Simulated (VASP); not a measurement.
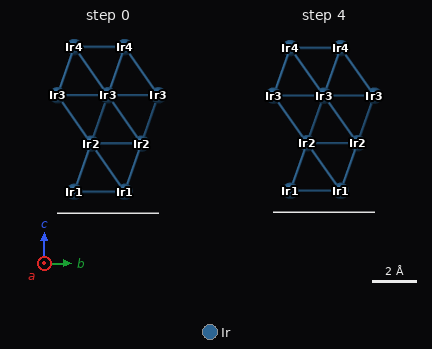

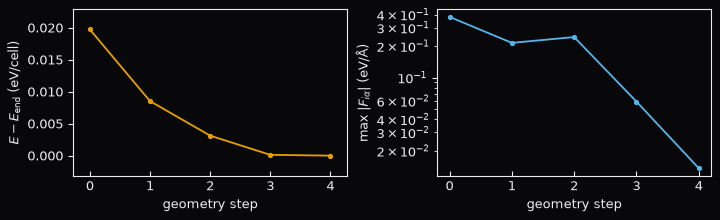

First and last geometry of a relaxation of a slab of composition Ir, with the history of the run. The picture is a ball-and-stick view of the 3 × 2 repeat of the cell, outlined in the plane, without the vacuum, seen along the a axis.

The run lets the atoms move in a fixed cell.

These are results of VASP 6.6.1, Kohn-Sham DFT of a periodic cell, PBE with D3(BJ), VASP PAW PBE potentials, recommended, not measurements.

Input file:
```
SYSTEM = Ir
  ALGO = Normal
  DIPOL = 0.5 0.5 0.500
  EDIFF = 1E-7
  EDIFFG = -0.02
  ENCUT = 520
  GGA = PE
  IBRION = 2
  IDIPOL = 3
  ISIF = 2
  ISMEAR = 1
  IVDW = 12
  KPAR = 2
  LASPH = .True.
  LCHARG = .False.
  LDIPOL = .True.
  LREAL = .False.
  LWAVE = .False.
  NELM = 120
  NSW = 90
  PREC = Accurate
  SIGMA = 0.1
```

Launched with:
```bash
cat potpaw_PBE.64/Ir/POTCAR > POTCAR
mpirun -np 2 vasp_std > vasp.out
```

> What do the curves and the structures tell?

It converged. The largest moves relative to the structure's centre, 0.048 Å, are those of Ir1 and Ir4. Ir1 goes along the normal (+c). The lattice vectors keep their values. Some distances before and after: Ir1–Ir2 2.726 → 2.699 Å. The energy falls by 19.7 meV per cell of the calculation in 4 geometry steps. Largest force component: 0.38 eV/Å at the start, 0.014 eV/Å at the end.

Timing: the PBE+D3(BJ) relaxation behind this (4 atoms in its input) took 2.4 min of wall time on 2 MPI ranks of Intel Xeon 6975P-C (Granite Rapids). The host was shared, so the time is rough.
